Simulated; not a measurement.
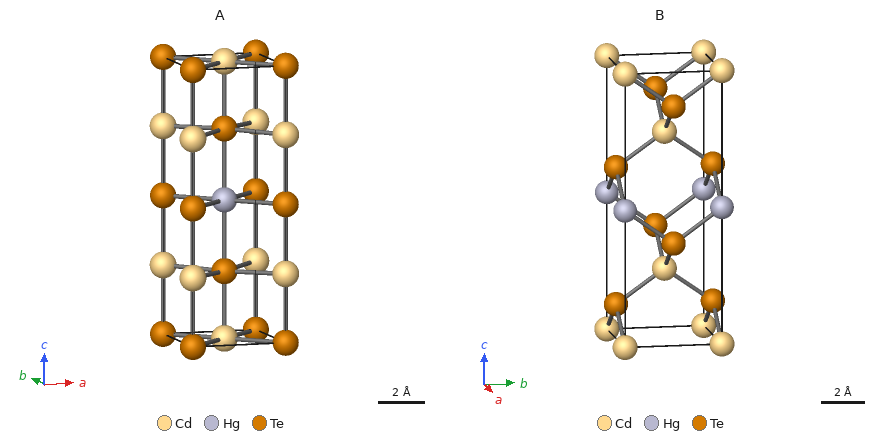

Two structures of Cd₃HgTe₄, each relaxed to rest (conventional cells in solid outline, small ones repeated, not to one scale). Method: DFT PBE, scalar-relativistic, plane waves, PAW, without spin polarisation.

**Which structures are these?**

A: 8 atoms a cell on a primitive tetragonal lattice, P4/mmm. B: 8 atoms a cell on a primitive tetragonal lattice, P-4m2.

**Which form lies lower?**

B is lower, by 168 meV/atom at this level of theory (energies at zero smearing). Volumes: A 28.8, B 36.4 Å³/atom.

One or both may be structure types tried for this composition rather than known phases.

Of two timed runs behind this (PBE cell relaxation), the shorter took 4.1 min of wall time and the longer 7.4 min, on one thread of Arm Neoverse V2. Shared hosts; development build.
